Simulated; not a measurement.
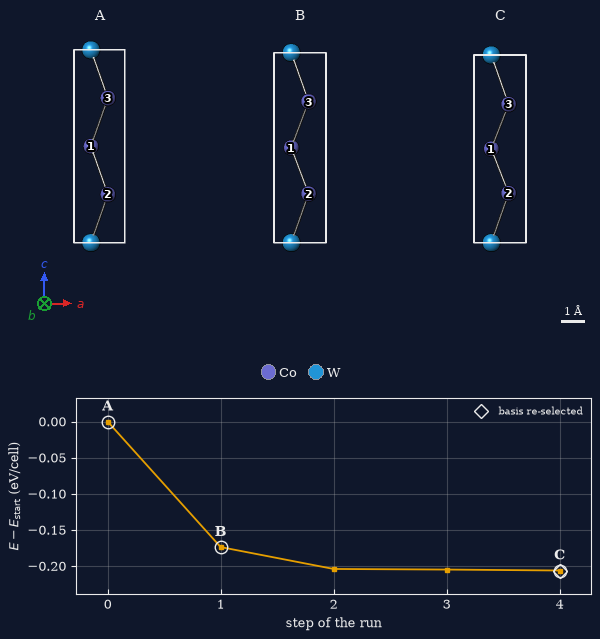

Frames of a relaxation of solid Co3W (a generated structure, set up in P-6m2) (coarse preliminary run), marked on the history of the run. A ball-and-stick model of the cell of the calculation, seen along the b axis.

Method: DFT PBE, scalar-relativistic, plane waves, PAW.

The input:
```yaml
crystal:
  lattice:
    - [2.58035497, 0.0, 0.0]
    - [-1.29017748, 2.23465295, 0.0]
    - [0.0, 0.0, 8.44856798]
  atoms:
    - { symbol: Co, position: [0.33333333, 0.66666667, 0.5], spin: 3.0 }
    - { symbol: Co, position: [0.66666667, 0.33333333, 0.25], spin: 3.0 }
    - { symbol: Co, position: [0.66666667, 0.33333333, 0.75], spin: -3.0 }
    - { symbol: W, position: [0.33333333, 0.66666667, 0.0] }
basis:
  ecutwfc: 420
kpoints:
  mp_grid: { grid: [6, 6, 2] }
hamiltonian:
  xc: pbe
scf:
  occupations: { method: gaussian, width: 0.1 }
  lower_state_search: "off"
output:
  forces: true
  stress: true
  eigenvalues: true
  populations: true
magnetization:
  spin_polarized: true
relax:
  adjacent_minimum: "off"
  f_tol: 0.04
  max_steps: 70
  cell: { stress_tol: 0.4 }
```

Command:
```bash
dft run input.yaml --threads 4 --pin off --max-ram 8192MiB --backend cpu --events-out ev --progress --plain --runs-dir out
```

Question: What happens along the run?

Answer: The largest moves relative to the cell, 0.11 Å, are those of Co2 and Co3. Co2 goes along +c. W stays in place. The volume changes by +1.7 %, with a = b 2.580 → 2.636 Å (+2.2 %), c 8.449 → 8.228 Å (−2.6 %). Some distances before and after: Co1–Co2 2.585 → 2.473 Å, Co2–W4 2.585 → 2.646 Å, Co1–Co1 2.580 → 2.636 Å, W4–W4 2.580 → 2.636 Å. The space group stays P-6m2 (No. 187). The energy falls by 0.206 eV per cell of the calculation in 3 accepted moves (4 points after the start). The largest force component goes from 1 to 0.019 eV/Å. Pressure: 6.62 GPa at the start and 0.03 GPa at the end. At 1 point the geometry stayed and the basis and grid were re-selected for the new cell (energy shift of 1.3 meV per cell of the calculation at most each time). The program noted that the starting moments weren't kept. The run may lie on a higher electronic state than the lowest, so the end point isn't shown to be the ground-state structure. The run took 62 s on 4 threads of Intel(R) Xeon(R) Processor @ 2.50GHz (Skylake/Cascade Lake), with other jobs on the host, peak memory 0.54 GiB. Energy changes below include the shifts from bases selected anew. From step 0 to 1: Co atoms move most (0.06 Å), volume +2.6 %, energy −0.174 eV per cell of the calculation. From step 1 to 4: Co atoms move most (0.05 Å), volume −0.9 %, energy −32.4 meV per cell of the calculation.

Limits of the set-up: the k-point mesh may be coarse for a cell with partly filled bands.
